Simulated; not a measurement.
**Run report: MoS, geometry relaxation**

MoS (2 atoms in the cell), computed with DFT PBEsol, scalar-relativistic, plane waves, PAW, no spin polarisation.

The structure was built on a prototype by a generator; it need not be a known phase. Figures and captions count atoms from 1; the log counts them from 0 in places.

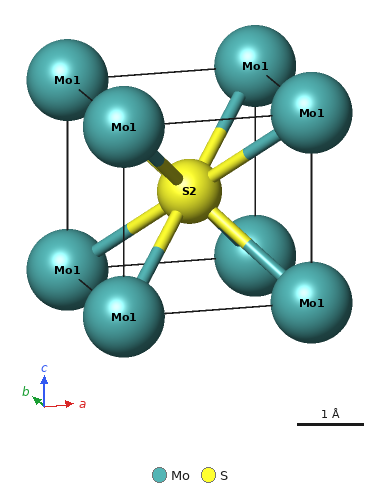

Fig. 1: The structure as given in the input (ball-and-stick view of the cell of the calculation, seen slightly off an axis; atoms are numbered from 1 in the order of the input). An atom can appear more than once, as a periodic image.

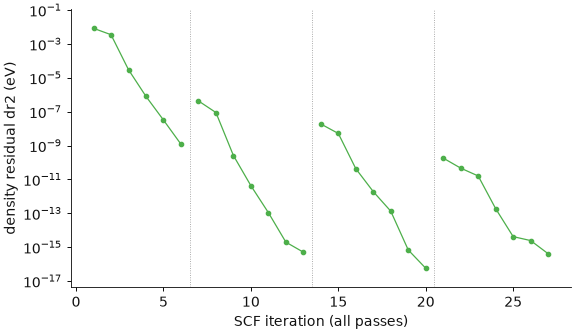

Fig. 2: Convergence of the self-consistent field: density residual dr2 against the SCF iteration. The dotted lines part the SCF passes of the relaxation: geometry steps, rejected trials and re-solves on a re-selected basis. The passes take 6, 7, 7 and 7 iterations.

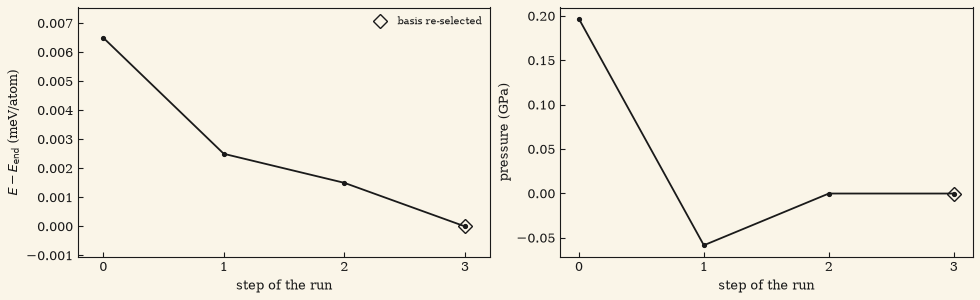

Fig. 3: Progress of the relaxation, step by step (the first geometry is step 0 here and step 1 in the log). The atoms keep their places relative to the cell (all moves are under 0.005 Å). After 2 geometry steps the energy has fallen by next to nothing (0.0 meV per atom). All forces vanish by symmetry, so only the cell relaxes. The pressure goes from 0.20 to 0.00 GPa. A last SCF at the same geometry on a re-selected plane-wave basis shifts the energy by next to nothing (0.0 meV per atom).

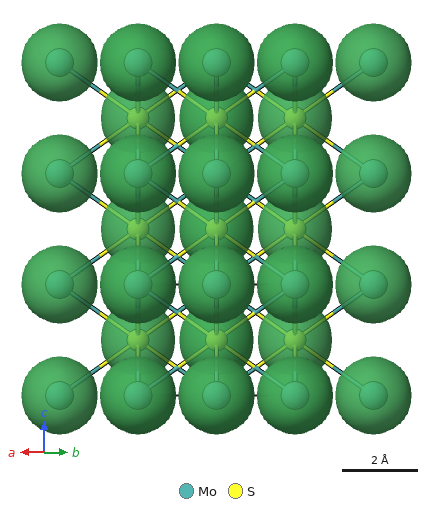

Fig. 4: Isosurface of the valence charge density (pseudo) at 0.6 e/Å³ (green), seen along [110]. Sticks mark near contacts. The outline is the cell set on symmetry axes. At this value the density breaks into separate islands; it holds about 70 % of the electrons treated as valence (semicore included). It is pinched off along the Mo–S (2.57 Å) contacts. On the grid the lowest density along these lines, outside the cores, is 0.42 e/Å³ (Mo–S, 2.57 Å). The plotted fields are those of the smooth pseudo-waves, so they aren't physical inside the PAW spheres.

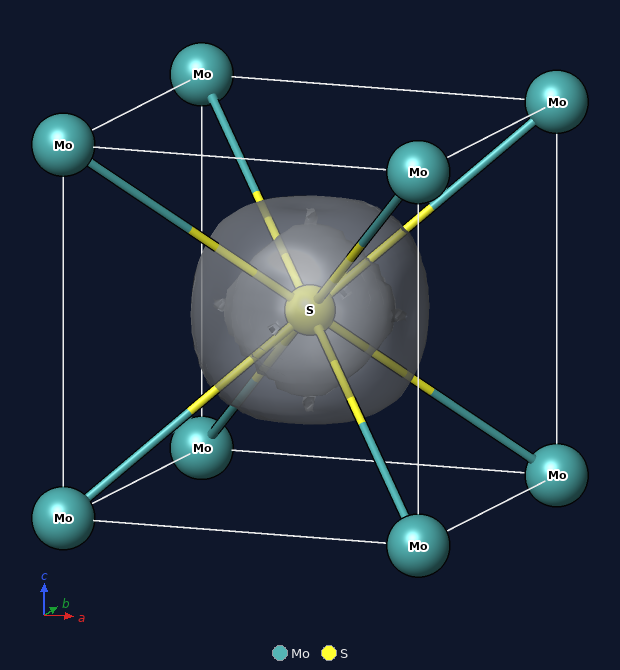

Fig. 5: Isosurface of the electron localisation function at 0.75 (grey), seen slightly off an axis. Only the valence region is drawn (cores and ρ < 0.01 e/Å³ removed). Sticks mark near contacts. The outline is the cell set on symmetry axes. Values along some short contacts: Mo–S (2.57 Å): the ELF is about 0.35 at the midpoint.

The input that produced these results follows, with the program's output.

**The input**
```yaml
crystal:
  lattice:
    - [2.9698356273, 0.0, 0.0]
    - [0.0, 2.9698356273, 0.0]
    - [0.0, 0.0, 2.9698356273]
  atoms:
    - { symbol: Mo, position: [0.0, 0.0, 0.0] }
    - { symbol: S, position: [0.5, 0.5, 0.5] }
basis:
  ecutwfc: 420
kpoints:
  mp_grid: { grid: [14, 14, 14] }
hamiltonian:
  xc: pbesol
scf:
  occupations: { method: gaussian, width: 0.1 }
output:
  forces: true
  stress: true
  eigenvalues: true
  write_density: true
  write_potential: true
  elf: true
  volumetric_format: npy
relax:
  adjacent_minimum: "off"
  f_tol: 0.01
  max_steps: 80
  cell: { stress_tol: 0.05 }
```

Run as:
```bash
dft run input.yaml --threads 1 --pin off --max-ram 2560MiB --backend cpu --events-out ev --progress --plain --runs-dir out
```

**The program's output**
```
Engine: dft, aarch64-unknown-linux-gnu
Pseudopotentials: kind: paw
Pseudopotential: Mo, paw, valence charge 14, recommended cutoff 420 eV (normal), Mo.paw
Pseudopotential: S, paw, valence charge 6, recommended cutoff 420 eV (normal), S.paw
Functional definition: PBEsol
  exchange = pbesol_x
  correlation = pbesol_c
Crystal: 2 atoms, lattice volume = 26.194 Å³
Basis set: ecut = 420 eV, 485 PW (Γ), exchange–correlation on 40×40×40 points (8 copies of the dense FFT grid, shifted against one another)
Bands: 14, of which v1, the nominal top of the filled ones, is band 10 counted from 1 (9 counted from 0)
Symmetry: 48 space group operations
Space group: Pm-3m (ITA 221), of the structure as read, at distance tolerance 3.0e-5 Å
k-points: 120 of 2744
Non-local potential: Mo, projectors of the file, l = 0: 3, l = 1: 2, l = 2: 2, l = 3: 1
Non-local potential: S, projectors of the file, l = 0: 2, l = 1: 2, l = 2: 2
PAW form: soft (Blöchl's): semilocal exchange-correlation on the pseudo side does not see the compensation charge
PAW frozen core: Mo, regenerated for the run's functional, and the local potential with it (the file was generated under x = pbe(κ = 0.804, μ = 0.2195149727645171), c = pbe(β = 0.06672455060314922))
PAW frozen core: S, regenerated for the run's functional, and the local potential with it (the file was generated under x = pbe(κ = 0.804, μ = 0.2195149727645171), c = pbe(β = 0.06672455060314922))
PAW one-centre angular grid: Mo, 590 points (default); XC on 64 Gauss nodes
PAW one-centre angular grid: S, 110 points (default); XC on 64 Gauss nodes
Initial density: superposition of atomic densities (neutral atoms: chi_scale 0, normalization atom), corrected by the library's trained network
Initial wavefunctions: pseudopotential atomic-orbital guess
Functional: x = pbesol(κ = 0.804, μ = 0.12345679012345678), c = pbesol(β = 0.046)
SCF iter   1: F=—  HF=-5783.037832 eV  |F-HF|=—  |Δ(HF+E_count)|=         —  Δρ=7.63e-3  dr2=8.45e-3  ethr=1.77e-3  ⟨swp⟩=5.1  Hψ=9269  notcnv=0
preconditioner: auto → none  [metal: Δε(μ)=0.014 eV  Ē_g=9.188 eV  σ=0.100 eV  W_gap=0.08  n_scr=6 (ndim 8)  ℏωp=25.1 eV  f_vac=0.000  D(μ)=1.40/eV (n_scr^D=18)  sad-step TF]
SCF iter   2: F=—  HF=-5783.036169 eV  |F-HF|=—  |Δ(HF+E_count)|=   1.66e-3  Δρ=4.40e-3  dr2=3.54e-3  ethr=4.22e-5  ⟨swp⟩=1.1  Hψ=2698  notcnv=0
SCF iter   3: F=—  HF=-5783.035409 eV  |F-HF|=—  |Δ(HF+E_count)|=   7.60e-4  Δρ=4.61e-4  dr2=3.04e-5  ethr=1.77e-5  ⟨swp⟩=2.0  Hψ=2182  notcnv=0
SCF iter   4: F=—  HF=-5783.035524 eV  |F-HF|=—  |Δ(HF+E_count)|=   1.15e-4  Δρ=8.43e-5  dr2=8.05e-7  ethr=1.52e-7  ⟨swp⟩=2.2  Hψ=2691  notcnv=0
iter 5 did not close the SCF: its close was put off for the readings that it lacked (scf_convergence_deferred on its scf_iter line)
SCF iter   5: F=-5783.035525 eV  HF=-5783.035525 eV  |F-HF|=2.35e-8  |Δ(HF+E_count)|=   8.08e-7  Δρ=1.11e-5  dr2=3.24e-8  ethr=4.03e-9  ⟨swp⟩=2.1  Hψ=2071  notcnv=0
SCF iter   6: F=-5783.035525 eV  HF=-5783.035525 eV  |F-HF|=9.62e-10  |Δ(HF+E_count)|=   4.44e-9  Δρ=2.43e-6  dr2=1.21e-9  ethr=1.62e-10  ⟨swp⟩=5.6  Hψ=8842  notcnv=0
SCF 1 converged in 6 iterations: F = -5783.035525 eV  dr2 = 1.21e-9
  greatest PAW one-centre occupation: 0.999 electrons in one spin orbital (limit 2), on the Mo atom at site 0 (counted from 0), in its partial waves of l = 0
relax step   1: F+E_penalty+E_count = -5783.03552525 eV  Δ(F+E_penalty+E_count) = +0.000e0 eV  max|allowed force component| = 1.775e-30 eV/Å  Δτ_max = 0.0000 Å  P = +0.197 GPa  Ω = 26.194 Å³  (6 SCF iters, dr2 threshold 1.00e-7 eV, accepted)
Crystal: 2 atoms, lattice volume = 26.221 Å³
Initial density: handed on by an earlier stage of this run
Initial wavefunctions: those handed on with the density
iter 1 solved again at ethr=2.43e-9 eV; its pass at ethr=3.10e-3 eV (dr2=4.86e-7 eV) is discarded
SCF iter   1: F=—  HF=-5783.035413 eV  |F-HF|=—  |Δ(HF+E_count)|=         —  Δρ=4.81e-5  dr2=4.35e-7  ethr=2.43e-9  ⟨swp⟩=2.0  Hψ=10309  notcnv=0
preconditioner: auto → none  [metal: Δε(μ)=0.007 eV  Ē_g=9.178 eV  σ=0.100 eV  W_gap=0.04  n_scr=6 (ndim 8)  ℏωp=25.1 eV  f_vac=0.000  D(μ)=1.42/eV (n_scr^D=18)]
SCF iter   2: F=—  HF=-5783.035533 eV  |F-HF|=—  |Δ(HF+E_count)|=   1.20e-4  Δρ=2.37e-5  dr2=8.97e-8  ethr=4.84e-10  ⟨swp⟩=6.0  Hψ=9126  notcnv=0
iter 3 did not close the SCF: its close was put off for the readings that it lacked (scf_convergence_deferred on its scf_iter line)
SCF iter   3: F=-5783.035533 eV  HF=-5783.035533 eV  |F-HF|=1.01e-10  |Δ(HF+E_count)|=   5.74e-9  Δρ=1.23e-6  dr2=2.60e-10  ethr=4.49e-10  ⟨swp⟩=2.0  Hψ=2193  notcnv=0
iter 4 did not close the SCF: its close was put off for the readings that it lacked (scf_convergence_deferred on its scf_iter line)
SCF iter   4: F=-5783.035533 eV  HF=-5783.035533 eV  |F-HF|=3.64e-12  |Δ(HF+E_count)|=  2.64e-11  Δρ=2.47e-7  dr2=4.29e-12  ethr=1.30e-12  ⟨swp⟩=2.1  Hψ=2733  notcnv=0
iter 5 did not close the SCF: its close was put off for the readings that it lacked (scf_convergence_deferred on its scf_iter line)
SCF iter   5: F=-5783.035533 eV  HF=-5783.035533 eV  |F-HF|=1.82e-12  |Δ(HF+E_count)|=  1.82e-12  Δρ=3.18e-8  dr2=1.10e-13  ethr=1.00e-12  ⟨swp⟩=1.0  Hψ=1680  notcnv=0
iter 6 did not close the SCF: its close was put off for the readings that it lacked (scf_convergence_deferred on its scf_iter line)
SCF iter   6: F=-5783.035533 eV  HF=-5783.035533 eV  |F-HF|=9.09e-13  |Δ(HF+E_count)|=  1.82e-12  Δρ=5.44e-9  dr2=1.99e-15  ethr=1.00e-12  ⟨swp⟩=1.0  Hψ=1680  notcnv=0
SCF iter   7: F=-5783.035533 eV  HF=-5783.035533 eV  |F-HF|=0.00e0  |Δ(HF+E_count)|=  9.09e-13  Δρ=2.10e-9  dr2=5.09e-16  ethr=1.00e-12  ⟨swp⟩=2.1  Hψ=5039  notcnv=0
SCF 2 converged in 7 iterations: F = -5783.035533 eV  dr2 = 5.09e-16
relax step   2: F+E_penalty+E_count = -5783.03553291 eV  Δ(F+E_penalty+E_count) = -7.657e-6 eV  max|allowed force component| = 1.906e-30 eV/Å  Δτ_max = 0.0000 Å  P = -0.058 GPa  Ω = 26.221 Å³  energy of the carried Pulay correction = -4.321e-6 eV  (7 SCF iters, accepted)
Crystal: 2 atoms, lattice volume = 26.215 Å³
iter 1 solved again at ethr=1.11e-10 eV; its pass at ethr=3.10e-3 eV (dr2=2.22e-8 eV) is discarded
SCF iter   1: F=—  HF=-5783.035415 eV  |F-HF|=—  |Δ(HF+E_count)|=         —  Δρ=1.05e-5  dr2=1.89e-8  ethr=1.11e-10  ⟨swp⟩=2.1  Hψ=10345  notcnv=0
preconditioner: auto → none  [metal: Δε(μ)=0.008 eV  Ē_g=9.181 eV  σ=0.100 eV  W_gap=0.04  n_scr=6 (ndim 8)  ℏωp=25.1 eV  f_vac=0.000  D(μ)=1.42/eV (n_scr^D=18)]
SCF iter   2: F=—  HF=-5783.035535 eV  |F-HF|=—  |Δ(HF+E_count)|=   1.20e-4  Δρ=5.70e-6  dr2=5.21e-9  ethr=4.26e-11  ⟨swp⟩=5.2  Hψ=8617  notcnv=0
iter 3 did not close the SCF: its close was put off for the readings that it lacked (scf_convergence_deferred on its scf_iter line)
SCF iter   3: F=-5783.035535 eV  HF=-5783.035535 eV  |F-HF|=1.82e-11  |Δ(HF+E_count)|=  2.10e-10  Δρ=5.57e-7  dr2=4.33e-11  ethr=2.60e-11  ⟨swp⟩=2.2  Hψ=2206  notcnv=0
iter 4 did not close the SCF: its close was put off for the readings that it lacked (scf_convergence_deferred on its scf_iter line)
SCF iter   4: F=-5783.035535 eV  HF=-5783.035535 eV  |F-HF|=0.00e0  |Δ(HF+E_count)|=  9.09e-13  Δρ=1.48e-7  dr2=1.91e-12  ethr=1.00e-12  ⟨swp⟩=1.2  Hψ=1720  notcnv=0
iter 5 did not close the SCF: its close was put off for the readings that it lacked (scf_convergence_deferred on its scf_iter line)
SCF iter   5: F=-5783.035535 eV  HF=-5783.035535 eV  |F-HF|=0.00e0  |Δ(HF+E_count)|=  9.09e-13  Δρ=3.50e-8  dr2=1.34e-13  ethr=1.00e-12  ⟨swp⟩=1.0  Hψ=1680  notcnv=0
iter 6 did not close the SCF: its close was put off for the readings that it lacked (scf_convergence_deferred on its scf_iter line)
SCF iter   6: F=-5783.035535 eV  HF=-5783.035535 eV  |F-HF|=0.00e0  |Δ(HF+E_count)|=  9.09e-13  Δρ=2.14e-9  dr2=6.85e-16  ethr=1.00e-12  ⟨swp⟩=1.0  Hψ=1680  notcnv=0
SCF iter   7: F=-5783.035535 eV  HF=-5783.035535 eV  |F-HF|=9.09e-13  |Δ(HF+E_count)|=  9.09e-13  Δρ=6.38e-10  dr2=5.71e-17  ethr=1.00e-12  ⟨swp⟩=2.0  Hψ=4947  notcnv=0
SCF 3 converged in 7 iterations: F = -5783.035535 eV  dr2 = 5.71e-17
relax step   3: F+E_penalty+E_count = -5783.03553506 eV  Δ(F+E_penalty+E_count) = -2.148e-6 eV  max|allowed force component| = 5.916e-31 eV/Å  Δτ_max = 0.0000 Å  P = -0.000 GPa  Ω = 26.215 Å³  energy of the carried Pulay correction = -3.332e-6 eV  (7 SCF iters, accepted)
Initial wavefunctions: pseudopotential atomic-orbital guess (no wavefunctions were taken with the density)
iter 1 solved again at ethr=5.73e-8 eV; its pass at ethr=3.10e-3 eV (dr2=1.15e-5 eV) is discarded
SCF iter   1: F=—  HF=-5783.035418 eV  |F-HF|=—  |Δ(HF+E_count)|=         —  Δρ=1.51e-6  dr2=1.83e-10  ethr=5.73e-8  ⟨swp⟩=3.1  Hψ=14048  notcnv=0
eigensolver tolerance schedule: the retry pair's looser diagonalisation over-reported the residual by 62645.00 of it (diagonalisation noise at an unbounded share of the residual, at the tolerance the schedule requests for it); recorded, not acted on — ethr = c·dr2/N_el stays at c = 1.0e-1
SCF iter   2: F=—  HF=-5783.035538 eV  |F-HF|=—  |Δ(HF+E_count)|=   1.21e-4  Δρ=7.01e-7  dr2=4.67e-11  ethr=1.00e-12  ⟨swp⟩=3.2  Hψ=3867  notcnv=0
iter 3 did not close the SCF: its close was put off for the readings that it lacked (scf_convergence_deferred on its scf_iter line)
SCF iter   3: F=-5783.035538 eV  HF=-5783.035538 eV  |F-HF|=1.82e-12  |Δ(HF+E_count)|=  1.82e-12  Δρ=4.52e-7  dr2=1.61e-11  ethr=1.00e-12  ⟨swp⟩=1.0  Hψ=1680  notcnv=0
iter 4 did not close the SCF: its close was put off for the readings that it lacked (scf_convergence_deferred on its scf_iter line)
SCF iter   4: F=-5783.035538 eV  HF=-5783.035538 eV  |F-HF|=1.82e-12  |Δ(HF+E_count)|=  3.64e-12  Δρ=5.98e-8  dr2=1.88e-13  ethr=1.00e-12  ⟨swp⟩=1.0  Hψ=1680  notcnv=0
iter 5 did not close the SCF: its close was put off for the readings that it lacked (scf_convergence_deferred on its scf_iter line)
SCF iter   5: F=-5783.035538 eV  HF=-5783.035538 eV  |F-HF|=1.82e-12  |Δ(HF+E_count)|=  3.64e-12  Δρ=7.70e-9  dr2=4.22e-15  ethr=1.00e-12  ⟨swp⟩=1.0  Hψ=1680  notcnv=0
iter 6 did not close the SCF: its close was put off for the readings that it lacked (scf_convergence_deferred on its scf_iter line)
SCF iter   6: F=-5783.035538 eV  HF=-5783.035538 eV  |F-HF|=0.00e0  |Δ(HF+E_count)|=  1.82e-12  Δρ=4.20e-9  dr2=2.46e-15  ethr=1.00e-12  ⟨swp⟩=1.0  Hψ=1680  notcnv=0
SCF iter   7: F=-5783.035538 eV  HF=-5783.035538 eV  |F-HF|=2.73e-12  |Δ(HF+E_count)|=  1.82e-12  Δρ=1.82e-9  dr2=4.12e-16  ethr=1.00e-12  ⟨swp⟩=2.0  Hψ=4387  notcnv=0
SCF 4 converged in 7 iterations: F = -5783.035538 eV  dr2 = 4.12e-16
relax step   4: F+E_penalty+E_count = -5783.03553833 eV  Δ(F+E_penalty+E_count) = -3.277e-6 eV  max|allowed force component| = 1.397e-30 eV/Å  Δτ_max = 0.0000 Å  P = -0.000 GPa  Ω = 26.215 Å³  stress off target by 8.10e-5 GPa  SCF on the basis re-selected at this cell (its energy is not comparable with the rows above)  (7 SCF iters)
basis re-selected at this cell: Δ(F+E_penalty+E_count) = -3.277e-6 eV, ΔP = -0.000 GPa vs the last step (what re-selecting the basis moved, of the pressure what is left beyond the Pulay correction that the steps carried, after the strain that the cell walked since its last selection, with what the two solves' SCF thresholds leave and, on support functions, any second-order correction that the steps lacked; it is no measure of the basis error at this ecutwfc). This SCF's stress stands 8.10e-5 GPa from its target on what of the cell is left free (relax.cell.stress_tol is 5.00e-2 GPa) and its largest allowed force component is 1.40e-30 eV/Å (relax.f_tol is 1.00e-2 eV/Å): within both
SCF converged after 7 iterations
Free energy (F): -5783.035538 eV
Harris-Foulkes:  -5783.035538 eV  (|F-HF|=2.73e-12)
Internal energy: -5783.028443 eV  (E = F + TS)
E sigma→0 (E₀):  -5783.031990 eV
Entropy (-TS):   -0.007096 eV (-3.548 meV/atom)
Fermi energy:    19.519067 eV
--- Per-component energies (eV) ---
  E_band       = -14.684352
  E_kinetic    = 555.798879
  E_local      = -888.545063  (includes V_loc(G=0)·N_el)
  E_nonlocal   = 173.983720
  E_hartree    = 307.398550
  E_xc         = -281.479823
  E_vxc        = -319.879668  (∫ρ·V_xc dr)
  E_paw        = -3728.548846  (= ΣΔE_a)
  E_vpaw       = -150.839371  (= ΣTr[D̂ρ^β])
  E_aug_tail   = 0.000050  (compensation charges beyond the density's cutoff)
  E_ewald      = -1921.907158
  E_core_change = 0.271249  (= ΣΔE_core)
  E_smearing   = -0.007096  (= −TS)
  E_closure    = 0.000000  (closes the sum)
  Σ components = -5783.035538   (vs F -5783.035538, Δ=0.00e0)
--- Forces (eV/Å), atoms counted from 1 ---
  atom   1  Mo    -0.00000000     0.00000000     0.00000000
  atom   2  S      0.00000000     0.00000000     0.00000000
  max |Σ_I F_I| component: 2.20e-30 eV/Å
--- Stress (GPa, compression-positive) ---
       -0.000081       0.000000       0.000000
        0.000000      -0.000081       0.000000
        0.000000       0.000000      -0.000081
  P = ⅓ Tr σ = -0.0001 GPa (-0.001 kbar)
--- Band table (eV; the first three rows and the last of 120) ---
  k-point 0: bands = ["-41.6028", "-15.5425", "-15.5425", "-15.5425", "2.4519", "15.1298", "15.1298", "17.1389", "17.1389", "17.1389", "20.3457", "20.3457", "20.3457", "24.2501"]
  k-point 1: bands = ["-41.6005", "-15.5700", "-15.5400", "-15.5400", "2.5317", "14.8672", "15.1793", "16.9807", "16.9807", "17.2214", "20.3707", "20.5354", "20.5354", "24.5489"]
  k-point 2: bands = ["-41.5940", "-15.6465", "-15.5329", "-15.5329", "2.7645", "14.1101", "15.3229", "16.6016", "16.6016", "17.5945", "20.4422", "21.0163", "21.0163", "25.2169"]
  k-point 119: bands = ["-41.4678", "-15.9033", "-15.9033", "-15.9033", "6.9683", "10.8996", "10.8996", "10.8996", "22.5997", "22.5997", "22.7479", "22.7479", "22.7479", "24.7399"]
--- Relaxed structure (3 steps of the walk, 3 accepted, 1 SCFs on fresh bases) ---
  F+E_penalty+E_count = -5783.03553833 eV   max|allowed force component| = 1.397e-30 eV/Å   (the final SCF, on the basis selected at the relaxed cell)
  cell:  # Å, volume = 26.2151 Å³
    - [2.970644482201446, -9.62964972193618e-35, -9.62964972193618e-35]
    - [-9.62964972193618e-35, 2.970644482201446, -3.209883240645393e-35]
    - [-9.62964972193618e-35, -3.209883240645393e-35, 2.970644482201446]
  atoms:
    - { symbol: Mo, position: [-3.0718996005205927e-49, -6.143799201041185e-49, 4.221986662673731e-38] }
    - { symbol: S, position: [0.5, 0.5, 0.5] }
```

**Trajectory as extended XYZ (Å, eV, eV/Å), 4 frames, from step=1 to step=4**
```
2
Lattice="2.9698 0.0000 0.0000 0.0000 2.9698 0.0000 0.0000 0.0000 2.9698" Properties=species:S:1:pos:R:3:forces:R:3 step=1 energy=-5783.03553 pressure_GPa=0.20
Mo    0.0000    0.0000    0.0000    0.0000   0.0000   0.0000
S     1.4849    1.4849    1.4849    0.0000   0.0000   0.0000
2
Lattice="2.9709 0.0000 0.0000 0.0000 2.9709 0.0000 0.0000 0.0000 2.9709" Properties=species:S:1:pos:R:3:forces:R:3 step=2 energy=-5783.03553 pressure_GPa=-0.06
Mo    0.0000    0.0000    0.0000    0.0000   0.0000   0.0000
S     1.4854    1.4854    1.4854    0.0000   0.0000   0.0000
2
Lattice="2.9706 0.0000 0.0000 0.0000 2.9706 0.0000 0.0000 0.0000 2.9706" Properties=species:S:1:pos:R:3:forces:R:3 step=3 energy=-5783.03553 pressure_GPa=-0.00
Mo    0.0000    0.0000    0.0000    0.0000   0.0000   0.0000
S     1.4853    1.4853    1.4853    0.0000   0.0000   0.0000
2
Lattice="2.9706 0.0000 0.0000 0.0000 2.9706 0.0000 0.0000 0.0000 2.9706" Properties=species:S:1:pos:R:3:forces:R:3 step=4 energy=-5783.03554 pressure_GPa=-0.00
Mo    0.0000    0.0000    0.0000    0.0000   0.0000   0.0000
S     1.4853    1.4853    1.4853    0.0000   0.0000   0.0000
```

**Summary**

- outcome: converged
- space group (tolerance 0.01 Å): Pm-3m (221)
- electrons treated: 20
- free energy: −5783.0355 eV
- Fermi energy: 19.519 eV
- gap on the k-point mesh: none (metallic)
- pressure: 0.00 GPa
- final volume: 26.22 Å³
- largest force (length of the vector) at the end: under 0.001 eV/Å
- final cell: a = 2.971 Å, b = 2.971 Å, c = 2.971 Å, α = 90.00°, β = 90.00°, γ = 90.00°
- hardware: 1 thread of Arm Neoverse V2, 24 GiB of memory available, shared host
- wall time: 9.5 s
- peak memory: 0.33 GiB
